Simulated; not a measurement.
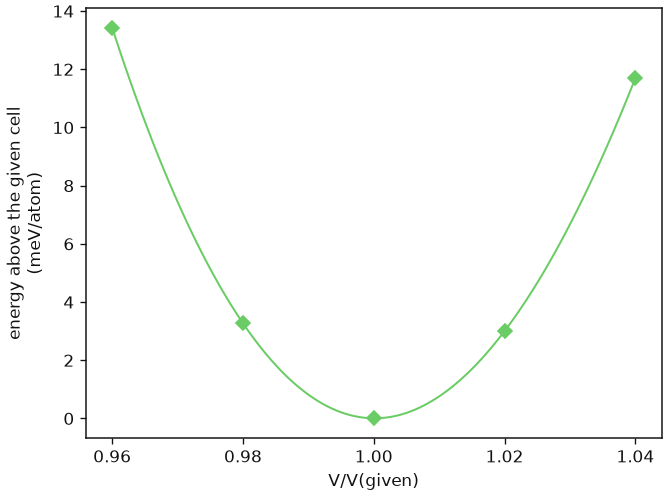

The plot gives the computed energy above the given cell against V/V(given) for ThSi, space group Fm-3m (No. 225) (cell built by us, not taken from a database).

Structure:
```
CELL_PARAMETERS angstrom
0.00000 2.98361 2.98361
2.98361 0.00000 2.98361
2.98361 2.98361 0.00000
ATOMIC_POSITIONS crystal
Th 0.50000 0.50000 0.50000
Si 0.00000 0.00000 0.00000
```

Method: plane-wave density functional theory, PAW datasets, Gaussian smearing 0.05 eV: equation of state, the given cell scaled in volume with shape and atoms relaxed at each volume (as far as symmetry leaves them free); third-order Birch-Murnaghan fit. Level: PBEsol, no spin polarisation.

```json
{"setting": "PAW set", "value": "soft_2"}
{"setting": "wave cutoff", "value": "420 eV"}
{"setting": "k mesh", "value": "10×10×10"}
```

V(given) is 26.56 Å³/atom.

From this curve and the settings, what does the calculation give for the pressure at the same points?

The pressure falls from 4.146 GPa at V/V(given) 0.96 to −3.421 GPa at 1.04, and changes sign near 1.00.

```json
{"V/V(given)": "0.96", "pressure (GPa)": "4.146"}
{"V/V(given)": "0.98", "pressure (GPa)": "1.975"}
{"V/V(given)": "1.00", "pressure (GPa)": "0.000"}
{"V/V(given)": "1.02", "pressure (GPa)": "-1.794"}
{"V/V(given)": "1.04", "pressure (GPa)": "-3.421"}
```

Time and hardware: 5 of the runs behind this (PBEsol single point; inputs of 2 atoms) took 0.61 to 1.5 s of wall time each (median 0.62 s), on 4 threads (processor not recorded). The program was a development build.
